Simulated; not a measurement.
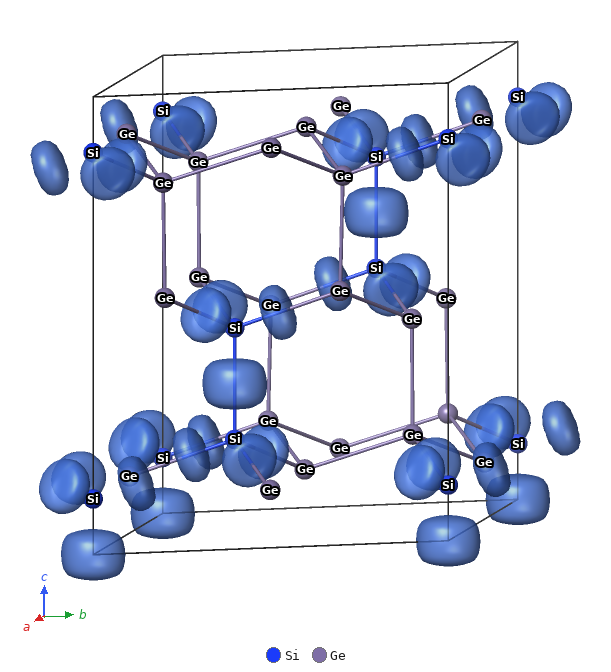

Figure. SiGe3. Isosurface of the electron localisation function at 0.8 (blue), seen slightly off an axis. Core shells and regions of very low density are left out. Sticks mark near contacts.

Space group R-3m; a generated structure, not necessarily the stable one.

The calculation used an electronic-structure code, DFT PBE, scalar-relativistic, plane waves, PAW.

In a PAW calculation such maps are meaningful between the atoms, not at the nuclei.

Input

```
crystal:
  lattice:
    - [4.0149344425, 2.3180234812, 3.2773116535]
    - [-4.0149344425, 2.3180234812, 3.2773116535]
    - [0.0, -4.6360469623, 3.2773116535]
  atoms:
    - { symbol: Si, position: [0.878126391, 0.878126391, 0.878126391] }
    - { symbol: Si, position: [0.121873609, 0.121873609, 0.121873609] }
    - { symbol: Ge, position: [0.8782103291, 0.3717841612, 0.3717841612] }
    - { symbol: Ge, position: [0.6282158388, 0.6282158388, 0.1217896709] }
    - { symbol: Ge, position: [0.6282158388, 0.1217896709, 0.6282158388] }
    - { symbol: Ge, position: [0.3717841612, 0.3717841612, 0.8782103291] }
    - { symbol: Ge, position: [0.1217896709, 0.6282158388, 0.6282158388] }
    - { symbol: Ge, position: [0.3717841612, 0.8782103291, 0.3717841612] }
basis:
  ecutwfc: 420
kpoints:
  mp_grid: { grid: [6, 6, 6] }
  band_path:
    path:
      - [[0.0, 0.0, 0.0], [0.5, 0.0, 0.0], [0.5, -0.5, 0.5], [0.49982338, -0.50017662, 0.49982338]]
      - [[0.49982338, 0.49982338, 0.49982338], [0.0, 0.0, 0.0], [0.5, -0.5, 0.0]]
    npoints: 14
hamiltonian:
  xc: pbe
scf:
  occupations: { method: gaussian, width: 0.02 }
  n_extra_bands: 20
output:
  forces: true
  stress: true
  eigenvalues: true
  populations: true
  dos: { projected: true, de: 0.02, nscf_kmesh: { grid: [8, 8, 8] } }
  bader: true
  write_density: true
  write_potential: true
  elf: true
  volumetric_format: npy
```

Run with:

```sh
dft run input.yaml --threads 1 --pin off --max-ram 2560MiB --backend cpu --events-out ev --progress --plain --runs-dir out
```

Below, planes, directions and counts refer to the conventional cell (a = 8.03 Å, b = 8.03 Å, c = 9.83 Å, α = 90.00°, β = 90.00°, γ = 120.00°).

### Where are the electrons localised?

The surface consists of 18 regions between bonded Ge–Si atoms (shared pairs) and three regions between bonded Si–Si atoms (shared pairs), counted in one cell of 24 atoms. Any copies at cell faces, edges or corners count once.

Values along some short contacts:
Si–Si (2.40 Å): the ELF peaks at about 0.95 between the atoms (a covalent bond). Si–Ge (2.44 Å): the ELF peaks at about 0.90 between the atoms (a covalent bond).

### How much charge does the calculation move between the atoms?

Electrons move from Si towards Ge. Bader charges: Si +0.16 and Ge −0.05 e.
